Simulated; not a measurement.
**TaTi: geometry relaxation (part 1 of 3)**

- system: TaTi (I4₁/amd, 4 atoms in the cell)
- method: DFT PBE, scalar-relativistic, plane waves, PAW, spin-polarised

The structure was made by a generator, so it may or may not be a known phase. Figures and captions count atoms from 1; the log counts them from 0 in places.

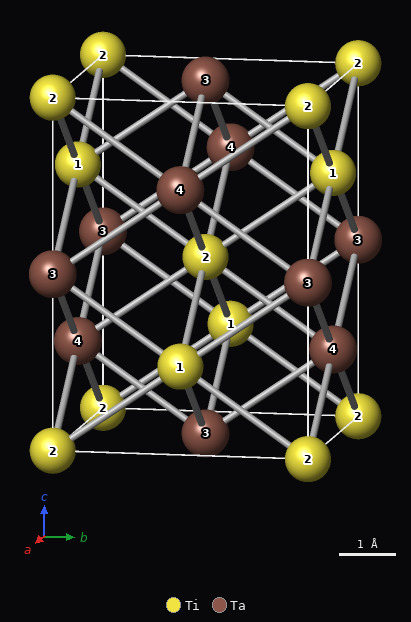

Fig. 1: The starting structure (ball-and-stick view of the cell 2 times as large as that of the calculation, set on its symmetry axes, seen slightly off an axis; atoms are numbered from 1 in the order of the input). An atom can appear more than once, as a periodic image. Near neighbours in the periodic cell (some may lie outside the picture): Ti has 4 Ta at 2.85 Å and 4 Ti at 2.85 Å; Ta has 4 Ta at 2.85 Å and 4 Ti at 2.85 Å.

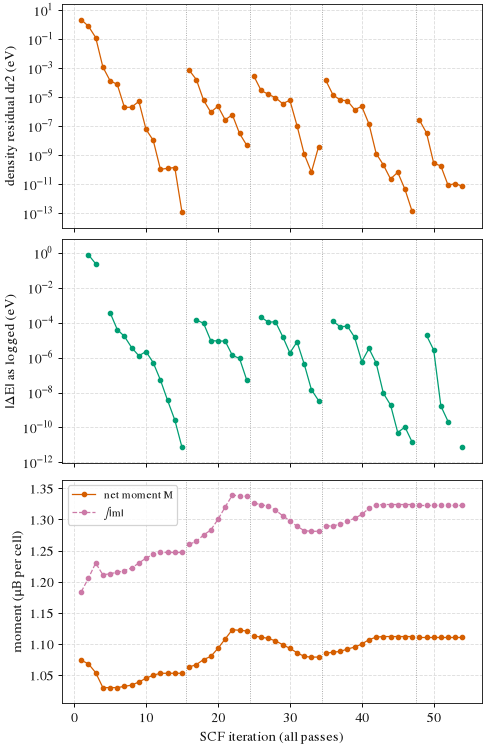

Fig. 2: Convergence of the self-consistent field: density residual dr2, size of the energy change and magnetic moment against the SCF iteration. The dotted lines part the SCF passes of the relaxation: geometry steps, rejected trials and re-solves on a re-selected basis. The 5 passes take 7 to 15 iterations each, 54 in all. The net moment stays at 1.1 μB per cell.

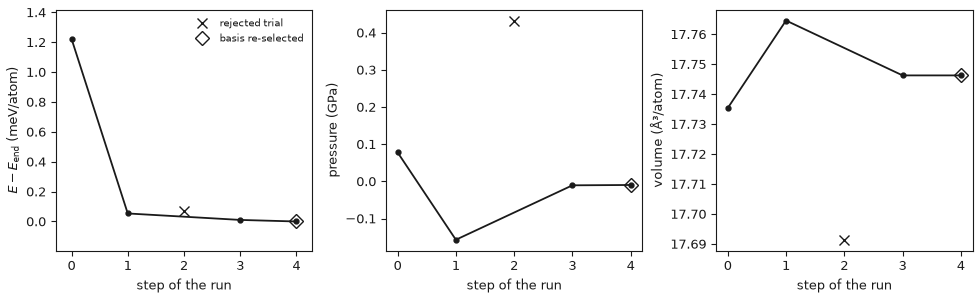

Fig. 3: Progress of the relaxation, step by step (the first geometry is step 0 here and step 1 in the log).

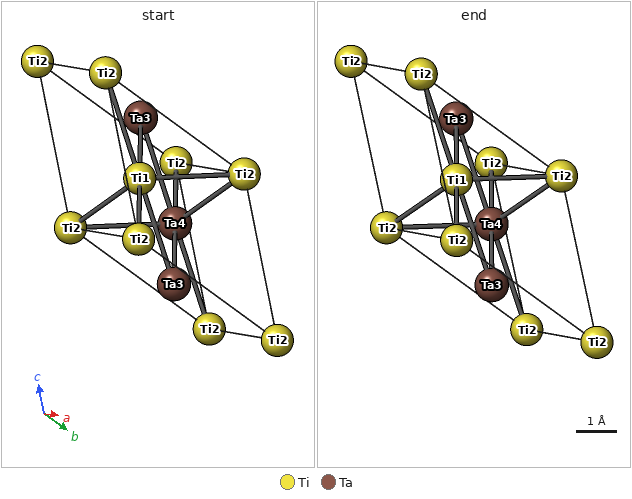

Fig. 4: Before (left) and after (right) the relaxation, at one scale (ball-and-stick view of the cell of the calculation, seen at an oblique angle). After 3 geometry steps the energy has fallen by 1.2 meV per atom. All forces vanish by symmetry, so only the cell relaxes. Pressure: 0.08 GPa at the start and −0.01 GPa at the end. The line search rejected the trial step at point 2 (counted from 0) and went back. No atom moves by more than 0.005 Å relative to the cell. The drawn cell changes as follows: a = b = c 4.627 → 4.646 Å (+0.4 %), α 119.1° → 119.9°, β 119.1° → 119.9°, γ 91.5° → 90.1°; the volume changes by +0.1 %. The space group stays I4_1/amd (No. 141). A last SCF at the same geometry on a re-selected plane-wave basis shifts the energy by next to nothing (0.0 meV per atom). (Atoms are counted from 1 in the order of the input.)

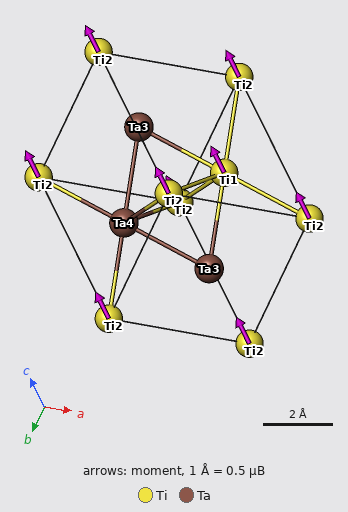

Fig. 5: Magnetic moments of the sites as pink arrows (ball-and-stick view of the cell of the calculation, seen at an oblique angle; atoms are numbered from 1 in the order of the input); small moments hardly show. The run is collinear, so the axis drawn is arbitrary. Site moments: Ti1, Ti2 (0.45 μB). They are counted near the atoms and needn't add up to the moment of the cell.

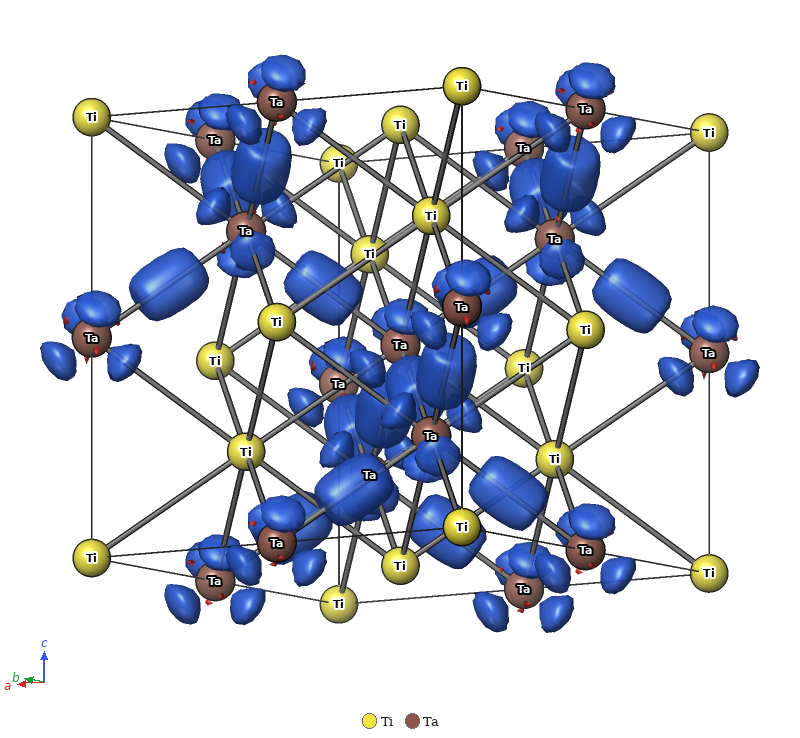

Fig. 6: Isosurfaces of the spin density (up minus down) at +0.01 (red) and −0.01 e/Å³ (blue), seen at an oblique angle. Sticks mark near contacts. The outline is the cell set on symmetry axes. The cell of the calculation (4 atoms) carries 1.1 μB net. In a PAW calculation such maps are meaningful between the atoms, not at the nuclei.

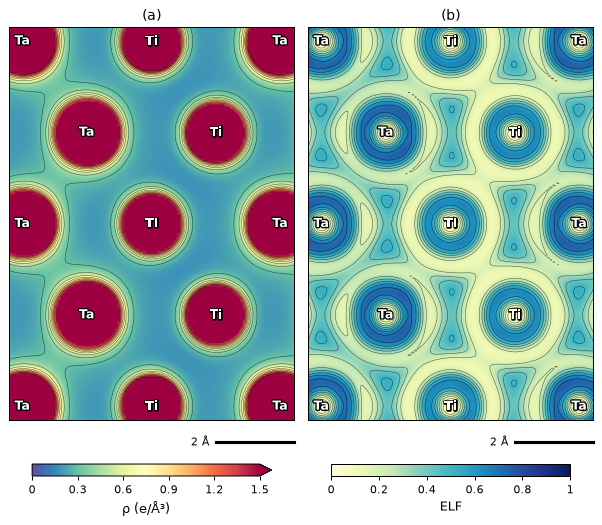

Fig. 7: (a) valence pseudo-density; (b) electron localisation function on the (110) plane of the conventional cell. Atoms in the plane: Ti and Ta. Ti–Ti (2.85 Å): ρ at the midpoint is about 0.18 e/Å³; the ELF is about 0.15 at the midpoint; no shared electron pair. Ta–Ti (2.85 Å): ρ is about 0.25 e/Å³ halfway; the ELF is about 0.25 at the midpoint (no shared electron pair). Away from the nuclei the density in this plane falls to 0.18 e/Å³ at its lowest. The ELF has a maximum of about 0.55 in the space between the atoms. The strong features right at Ti and Ta lie inside the PAW spheres (semicore, d or f shells) and say nothing about bonding.

The input that produced these results follows, with the program's output.

The input
```yaml
crystal:
  lattice:
    - [-2.3443453594, 2.3443453594, 3.2269867941]
    - [2.3443453594, -2.3443453594, 3.2269867941]
    - [2.3443453594, 2.3443453594, -3.2269867941]
  atoms:
    - { symbol: Ti, position: [0.75, 0.25, 0.5], spin: 0.61 }
    - { symbol: Ti, position: [0.0, 0.0, 0.0], spin: 0.61 }
    - { symbol: Ta, position: [0.5, 0.5, 0.0] }
    - { symbol: Ta, position: [0.25, 0.75, 0.5] }
basis:
  ecutwfc: 420
kpoints:
  mp_grid: { grid: [14, 14, 14] }
hamiltonian:
  xc: pbe
scf:
  occupations: { method: gaussian, width: 0.1 }
output:
  forces: true
  stress: true
  eigenvalues: true
  populations: true
  write_density: true
  write_potential: true
  elf: true
  volumetric_format: npy
magnetization:
  spin_polarized: true
relax:
  adjacent_minimum: "off"
  f_tol: 0.01
  max_steps: 80
  cell: { stress_tol: 0.05 }
```

Launched with:
```bash
dft run input.yaml --threads 1 --pin off --max-ram 2560MiB --backend cpu --events-out ev --progress --plain --runs-dir out
```

Output
```
Engine: dft, x86_64-unknown-linux-gnu
Pseudopotentials: kind: paw
Pseudopotential: Ti, paw, valence charge 12, recommended cutoff 420 eV (normal), Ti.paw
Pseudopotential: Ta, paw, valence charge 13, recommended cutoff 420 eV (normal), Ta.paw
Functional definition: PBE
  parameter kappa = 0.804
  parameter beta = 0.06672455060314922
  exchange = pbe_x(kappa = kappa, mu = beta*pi^2/3)
  correlation = pbe_c(beta = beta)
Crystal: 4 atoms, lattice volume = 70.941 Å³
Basis set: ecut = 420 eV, 1395 PW (Γ), exchange–correlation on 64×64×64 points (8 copies of the dense FFT grid, shifted against one another)
Bands: 31, of which v1, the nominal top of the filled ones, is band 25 counted from 1 (24 counted from 0)
Symmetry: 16 space group operations
Space group: I41/amd (ITA 141), of the structure as read, at distance tolerance 4.1e-5 Å
Magnetic group: BNS 141.551 (UNI 1211), of the structure as read, at distance tolerance 4.1e-5 Å
k-points: 244 of 2744
Non-local potential: Ti, projectors of the file, l = 0: 3, l = 1: 2, l = 2: 3, l = 3: 1
Non-local potential: Ta, projectors of the file, l = 0: 3, l = 1: 2, l = 2: 2, l = 3: 1
PAW form: soft (Blöchl's): semilocal exchange-correlation on the pseudo side does not see the compensation charge
PAW one-centre angular grid: Ti, 590 points (default); XC on 64 Gauss nodes
PAW one-centre angular grid: Ta, 590 points (default); XC on 64 Gauss nodes
Initial density: superposition of atomic densities (chi_scale 0.1, normalization cell)
Starting moments: Σ|m| = 1.22 μB on 2 of 4 sites
Initial wavefunctions: pseudopotential atomic-orbital guess
Functional: x = pbe(κ = 0.804, μ = 0.2195149727645171), c = pbe(β = 0.06672455060314922)
SCF iter   1: F=—  HF=-24864.511397 eV  |F-HF|=—  |Δ(HF+E_count)|=         —  Δρ=3.29e-2 (↑3.29e-2 ↓2.00e-2)  dr2=2.17e0  dr2_m=4.42e-2  M=1.074 μB ∫|m|=1.184 μB  β_m=0.30  ethr=3.10e-3  ⟨swp⟩=4.1  Hψ=58697  notcnv=0
Mixer restart at iter 1: flushing history
preconditioner: auto → Kerker (q_TF=auto, 2.574 Å⁻¹)  [metal: Δε(μ)=0.001 eV  Ē_g=3.630 eV  σ=0.100 eV  W_gap=0.01  n_scr=14 (ndim 8)  ℏωp=18.7 eV  f_vac=0.000  D(μ)=6.37/eV (n_scr^D=64)]
spin=Collinear: Kerker preconditioning applied to the charge; magnetization (m = ρ↑ − ρ↓) channel mixes plain (no charge-response kernel on spin).
SCF iter   2: F=—  HF=-24863.745892 eV  |F-HF|=—  |Δ(HF+E_count)|=   7.66e-1  Δρ=1.97e-2 (↑1.97e-2 ↓1.32e-2)  dr2=7.69e-1  dr2_m=1.82e-2  M=1.068 μB ∫|m|=1.206 μB  β_m=0.50  ethr=3.10e-3  ⟨swp⟩=2.2  Hψ=21979  notcnv=0  defer=328
SCF iter   3: F=—  HF=-24863.510077 eV  |F-HF|=—  |Δ(HF+E_count)|=   2.36e-1  Δρ=6.34e-3 (↑6.34e-3 ↓6.01e-3)  dr2=1.29e-1  dr2_m=1.63e-3  M=1.054 μB ∫|m|=1.230 μB  β_m=0.75  ethr=1.54e-3  ⟨swp⟩=2.5  Hψ=22327  notcnv=0  defer=328
SCF iter   4: F=—  HF=-24863.612301 eV  |F-HF|=—  |Δ(HF+E_count)|=         —  Δρ=1.24e-3 (↑1.24e-3 ↓7.11e-4)  dr2=1.20e-3  dr2_m=1.59e-4  M=1.030 μB ∫|m|=1.211 μB  β_m=0.75  ethr=2.59e-4  ⟨swp⟩=2.8  Hψ=23173  notcnv=0  defer=328
Mixer restart at iter 4: flushing history
SCF iter   5: F=—  HF=-24863.612677 eV  |F-HF|=—  |Δ(HF+E_count)|=   3.76e-4  Δρ=3.64e-4 (↑3.64e-4 ↓2.90e-4)  dr2=1.38e-4  dr2_m=1.00e-5  M=1.030 μB ∫|m|=1.213 μB  β_m=0.84  ethr=2.40e-6  ⟨swp⟩=2.1  Hψ=27017  notcnv=0  defer=308
SCF iter   6: F=—  HF=-24863.612717 eV  |F-HF|=—  |Δ(HF+E_count)|=   4.03e-5  Δρ=1.59e-4 (↑1.59e-4 ↓1.52e-4)  dr2=7.62e-5  dr2_m=1.11e-6  M=1.030 μB ∫|m|=1.215 μB  β_m=0.79  ethr=2.76e-7  ⟨swp⟩=2.8  Hψ=26303  notcnv=0  defer=308
SCF iter   7: F=—  HF=-24863.612733 eV  |F-HF|=—  |Δ(HF+E_count)|=   1.63e-5  Δρ=7.90e-5 (↑7.90e-5 ↓5.96e-5)  dr2=1.98e-6  dr2_m=2.36e-6  M=1.032 μB ∫|m|=1.218 μB  β_m=0.89  ethr=1.52e-7  ⟨swp⟩=2.2  Hψ=22285  notcnv=0  defer=308
SCF iter   8: F=—  HF=-24863.612737 eV  |F-HF|=—  |Δ(HF+E_count)|=   3.73e-6  Δρ=7.38e-5 (↑7.38e-5 ↓3.49e-5)  dr2=2.06e-6  dr2_m=1.84e-6  M=1.034 μB ∫|m|=1.222 μB  β_m=0.95  ethr=3.95e-9  ⟨swp⟩=2.3  Hψ=24193  notcnv=0  defer=308
SCF iter   9: F=—  HF=-24863.612738 eV  |F-HF|=—  |Δ(HF+E_count)|=   1.27e-6  Δρ=5.65e-5 (↑1.58e-5 ↓5.65e-5)  dr2=5.23e-6  dr2_m=4.88e-7  M=1.039 μB ∫|m|=1.230 μB  β_m=0.97  ethr=3.95e-9  ⟨swp⟩=2.3  Hψ=27026  notcnv=0  defer=308
SCF iter  10: F=—  HF=-24863.612741 eV  |F-HF|=—  |Δ(HF+E_count)|=   2.22e-6  Δρ=2.18e-5 (↑1.83e-5 ↓2.18e-5)  dr2=6.06e-8  dr2_m=2.49e-7  M=1.045 μB ∫|m|=1.238 μB  β_m=0.97  ethr=3.95e-9  ⟨swp⟩=2.4  Hψ=25824  notcnv=0  defer=308
SCF iter  11: F=—  HF=-24863.612741 eV  |F-HF|=—  |Δ(HF+E_count)|=   5.10e-7  Δρ=6.96e-6 (↑6.96e-6 ↓6.78e-6)  dr2=1.08e-8  dr2_m=2.89e-8  M=1.050 μB ∫|m|=1.244 μB  β_m=0.98  ethr=1.21e-10  ⟨swp⟩=3.1  Hψ=31503  notcnv=0  defer=308
SCF iter  12: F=—  HF=-24863.612741 eV  |F-HF|=—  |Δ(HF+E_count)|=   5.20e-8  Δρ=1.51e-6 (↑1.50e-6 ↓1.51e-6)  dr2=1.08e-10  dr2_m=1.44e-9  M=1.053 μB ∫|m|=1.247 μB  β_m=0.99  ethr=2.16e-11  ⟨swp⟩=3.0  Hψ=30968  notcnv=0  defer=308
iter 13 did not close the SCF: its close was put off until two iterations running show no level that it waits for move by more than its bar (scf_convergence_deferred on its scf_iter line)
SCF iter  13: F=-24863.612741 eV  HF=-24863.612741 eV  |F-HF|=1.09e-11  |Δ(HF+E_count)|=   3.52e-9  Δρ=4.32e-7 (↑4.07e-7 ↓4.32e-7)  dr2=1.27e-10  dr2_m=9.76e-11  M=1.053 μB ∫|m|=1.247 μB  β_m=1.00  ethr=1.00e-12  ⟨swp⟩=7.1  Hψ=79201  notcnv=0
iter 14 did not close the SCF: its close was put off until two iterations running show no level that it waits for move by more than its bar (scf_convergence_deferred on its scf_iter line)
SCF iter  14: F=-24863.612741 eV  HF=-24863.612741 eV  |F-HF|=1.27e-10  |Δ(HF+E_count)|=  2.66e-10  Δρ=1.77e-7 (↑1.34e-7 ↓1.77e-7)  dr2=1.44e-10  dr2_m=1.59e-12  M=1.053 μB ∫|m|=1.247 μB  β_m=1.00  ethr=1.00e-12  ⟨swp⟩=4.0  Hψ=67824  notcnv=0
SCF iter  15: F=-24863.612741 eV  HF=-24863.612741 eV  |F-HF|=7.28e-12  |Δ(HF+E_count)|=  7.28e-12  Δρ=1.18e-8 (↑8.28e-9 ↓1.18e-8)  dr2=1.21e-13  dr2_m=4.36e-14  M=1.053 μB ∫|m|=1.247 μB  ethr=1.00e-12  ⟨swp⟩=4.0  Hψ=61452  notcnv=0
SCF 1 converged in 15 iterations: F = -24863.612741 eV  dr2 = 1.21e-13
  greatest PAW one-centre occupation: 1.000 electrons in one spin orbital (limit 2), on the Ta atom at site 3 (counted from 0), in its partial waves of l = 0
relax step   1: F+E_penalty+E_count = -24863.61274124 eV  Δ(F+E_penalty+E_count) = +0.000e0 eV  max|allowed force component| = 1.735e-18 eV/Å  Δτ_max = 0.0000 Å  P = +0.078 GPa  Ω = 70.941 Å³  (15 SCF iters, accepted)
Crystal: 4 atoms, lattice volume = 71.058 Å³
Basis set: ecut = 420 eV, 1411 PW (Γ), exchange–correlation on 64×64×64 points (8 copies of the dense FFT grid, shifted against one another)
Initial density: handed on by an earlier stage of this run
Starting moments: Σ|m| = 1.22 μB on 2 of 4 sites; this step starts from the density that it was given
Initial wavefunctions: those handed on with the density
iter 1 solved again at ethr=1.48e-6 eV; its pass at ethr=3.10e-3 eV (dr2=7.39e-4 eV) is discarded
SCF iter   1: F=—  HF=-24863.617153 eV  |F-HF|=—  |Δ(HF+E_count)|=         —  Δρ=1.01e-3 (↑1.01e-3 ↓7.34e-4)  dr2=7.29e-4  dr2_m=6.30e-5  M=1.063 μB ∫|m|=1.260 μB  β_m=0.65  ethr=1.48e-6  ⟨swp⟩=2.0  Hψ=93710  notcnv=0
preconditioner: auto → Kerker (q_TF=auto, 2.076 Å⁻¹)  [metal: Δε(μ)=0.001 eV  Ē_g=3.263 eV  σ=0.100 eV  W_gap=0.00  n_scr=14 (ndim 8)  ℏωp=18.7 eV  f_vac=0.000  D(μ)=7.97/eV (n_scr^D=112)]
spin=Collinear: Kerker preconditioning applied to the charge; magnetization (m = ρ↑ − ρ↓) channel mixes plain (no charge-response kernel on spin).
SCF iter   2: F=—  HF=-24863.617296 eV  |F-HF|=—  |Δ(HF+E_count)|=   1.43e-4  Δρ=4.59e-4 (↑4.59e-4 ↓3.61e-4)  dr2=1.63e-4  dr2_m=2.03e-5  M=1.067 μB ∫|m|=1.265 μB  β_m=0.65  ethr=1.46e-6  ⟨swp⟩=1.6  Hψ=16102  notcnv=0
SCF iter   3: F=—  HF=-24863.617388 eV  |F-HF|=—  |Δ(HF+E_count)|=   9.21e-5  Δρ=1.47e-4 (↑1.39e-4 ↓1.47e-4)  dr2=6.28e-6  dr2_m=1.17e-5  M=1.075 μB ∫|m|=1.275 μB  β_m=0.81  ethr=3.25e-7  ⟨swp⟩=2.2  Hψ=19591  notcnv=0
SCF iter   4: F=—  HF=-24863.617398 eV  |F-HF|=—  |Δ(HF+E_count)|=   9.45e-6  Δρ=1.20e-4 (↑1.04e-4 ↓1.20e-4)  dr2=9.32e-7  dr2_m=8.04e-6  M=1.080 μB ∫|m|=1.283 μB  β_m=0.91  ethr=1.26e-8  ⟨swp⟩=2.3  Hψ=21910  notcnv=0
SCF iter   5: F=—  HF=-24863.617407 eV  |F-HF|=—  |Δ(HF+E_count)|=   8.86e-6  Δρ=1.08e-4 (↑1.08e-4 ↓6.43e-5)  dr2=2.41e-6  dr2_m=4.67e-6  M=1.093 μB ∫|m|=1.300 μB  β_m=0.95  ethr=1.86e-9  ⟨swp⟩=2.7  Hψ=29186  notcnv=0
SCF iter   6: F=—  HF=-24863.617415 eV  |F-HF|=—  |Δ(HF+E_count)|=   8.82e-6  Δρ=3.85e-5 (↑3.55e-5 ↓3.85e-5)  dr2=2.78e-7  dr2_m=7.63e-7  M=1.108 μB ∫|m|=1.320 μB  β_m=0.98  ethr=1.86e-9  ⟨swp⟩=3.1  Hψ=30457  notcnv=0
SCF iter   7: F=—  HF=-24863.617417 eV  |F-HF|=—  |Δ(HF+E_count)|=   1.35e-6  Δρ=1.88e-5 (↑1.88e-5 ↓4.13e-6)  dr2=6.23e-7  dr2_m=5.11e-8  M=1.123 μB ∫|m|=1.339 μB  β_m=0.99  ethr=5.55e-10  ⟨swp⟩=3.1  Hψ=32189  notcnv=0
SCF iter   8: F=—  HF=-24863.617418 eV  |F-HF|=—  |Δ(HF+E_count)|=   8.95e-7  Δρ=5.60e-6 (↑5.60e-6 ↓1.45e-6)  dr2=3.22e-8  dr2_m=6.50e-9  M=1.122 μB ∫|m|=1.338 μB  β_m=0.99  ethr=5.55e-10  ⟨swp⟩=2.6  Hψ=26718  notcnv=0
SCF iter   9: F=-24863.617418 eV  HF=-24863.617418 eV  |F-HF|=3.86e-9  |Δ(HF+E_count)|=   5.22e-8  Δρ=1.42e-6 (↑1.42e-6 ↓9.11e-7)  dr2=4.93e-9  dr2_m=4.37e-10  M=1.121 μB ∫|m|=1.337 μB  ethr=6.44e-11  ⟨swp⟩=5.7  Hψ=88735  notcnv=0
SCF 2 converged in 9 iterations: F = -24863.617418 eV  dr2 = 4.93e-9
relax step   2: F+E_penalty+E_count = -24863.61741766 eV  Δ(F+E_penalty+E_count) = -4.676e-3 eV  max|allowed force component| = 4.987e-18 eV/Å  Δτ_max = 0.0000 Å  P = -0.157 GPa  Ω = 71.058 Å³  energy of the carried Pulay correction = -3.101e-5 eV  (9 SCF iters, dr2 threshold 4.00e-7 eV, accepted)
Crystal: 4 atoms, lattice volume = 70.766 Å³
iter 1 solved again at ethr=5.56e-7 eV; its pass at ethr=3.10e-3 eV (dr2=2.78e-4 eV) is discarded
```

Timing: the PBE cell relaxation behind this (4 atoms in its input) took 4.4 min (wall time) on one thread of Intel Xeon 6975P-C (Granite Rapids), with a peak memory of 1 GiB. The host was shared, so the time is rough. The program was a development build.
